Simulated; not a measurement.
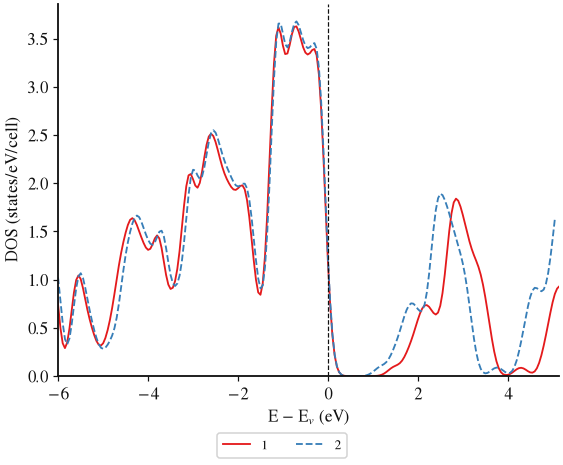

Total densities of states of SnS₂, space group C2/m, 3 atoms in the cell, CdCl2 (3R octahedral) bulk type, uniaxial (x) strain −2.1%, by two methods on the same cell. The curves are built from the levels of the k mesh with Gaussians 0.3 eV wide, which also blur the band edges. Each is counted from its own valence-band top.

Which curve is which? The methods: PBE, r2SCAN.

Answer. 1 is r2SCAN; 2 is PBE. r2SCAN gives a gap of 1.38 eV and PBE gives a gap of 1.07 eV.

Settings. r2SCAN: DFT, r2SCAN, plane waves, PAW, no spin polarisation, 8×8×8 k mesh, 500 eV cutoff. PBE: DFT, PBE, plane waves, PAW, no spin polarisation, 8×8×8 k mesh, 420 eV cutoff.

Wall times with 3 atoms in the input: PBE single point, 2.7 s; r2SCAN single point, 6.4 s. They ran on 4 threads (processor not recorded). This isn't a like-for-like benchmark. The program was a development build.
